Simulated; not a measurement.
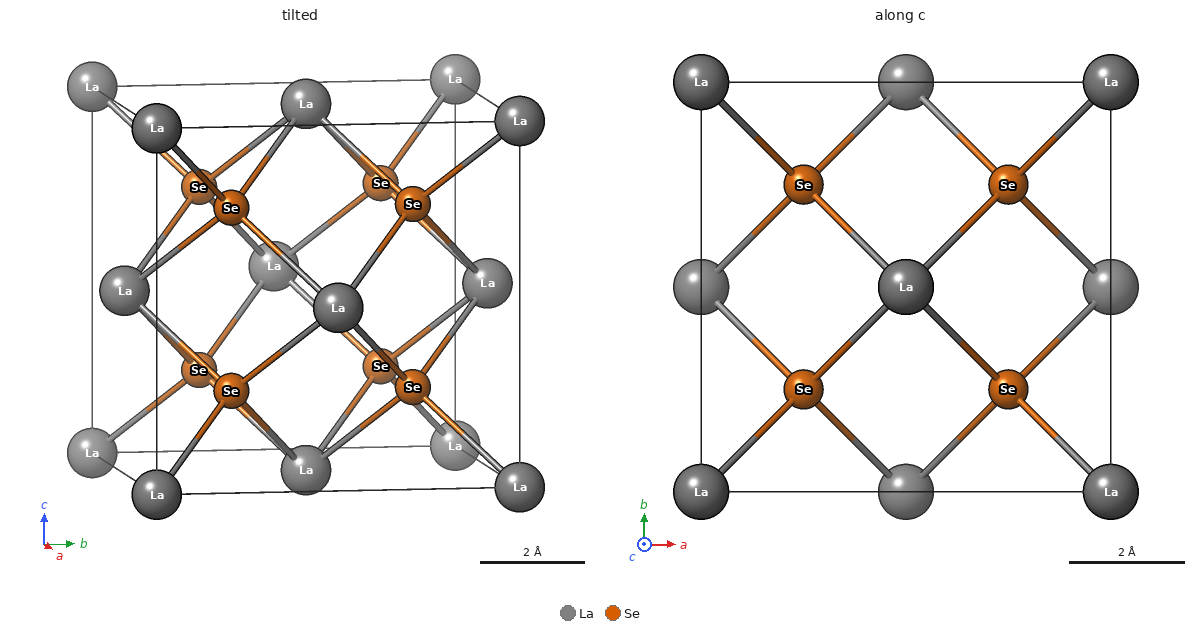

We look at a ball-and-stick model of the crystal slightly off an axis and along the c axis. The outline marks the conventional unit cell. Cell: a = 7.14 Å, b = 7.14 Å, c = 7.14 Å, α = 90.00°, β = 90.00°, γ = 90.00°.

Its origin is a structure type filled with these elements by a generator (whether the compound takes this form wasn't checked). Earlier steps of the study may have refined or changed the cell and positions. It was run through an electronic-structure code as a DFT input.

### What structure is drawn here?

The material is LaSe2. Symmetry: Fm-3m (No. 225), face-centred cubic lattice. The prototype is fluorite (CaF₂ type). Atoms per cell: 12 (4 La, 8 Se). La is linked to eight Se in a cubic arrangement at about 3.1 Å. Around each Se lie four La in a tetrahedral arrangement at about 3.1 Å. The bonds build a three-dimensional framework.

Computational set-up: DFT PBE, scalar-relativistic, plane waves, PAW, a basis cut at 420 eV, k-points about 0.19 Å⁻¹ apart, Gaussian smearing of 0.05 eV, no spin polarisation.

### Is it conducting or gapped at this level?

No gap: in this calculation bands cross the Fermi level.

### How charged are the atoms, by the Bader scheme?

La +1.77 e; Se -0.88 e.

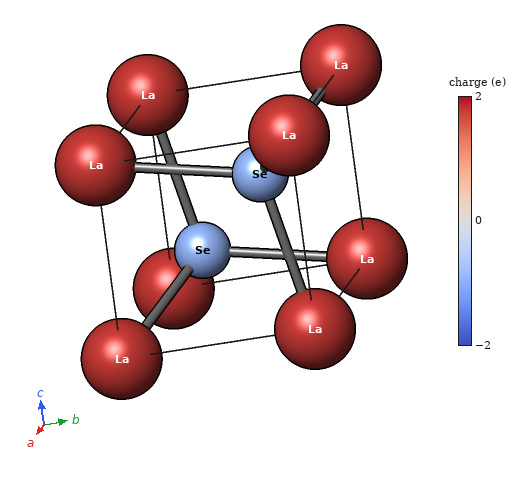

The atoms coloured by those charges. The run's cell of 3 atoms is drawn, so axes and origin can differ from the first picture.

### Is the structure in equilibrium?

Yes. All forces vanish to within 0.01 eV/Å. The pressure is 0.0 GPa, close to zero.

The PBE single point behind this (3 atoms in its input) needed 14 s (wall time) on 2 threads of Arm Neoverse V1, with a peak memory of 0.45 GiB. Launch command: `dft run input.yaml --threads 2 --pin off --max-ram 2662MiB --backend cpu --events-out ev --progress --plain --runs-dir out`. The host was shared, so the time is rough. The program was a development build.
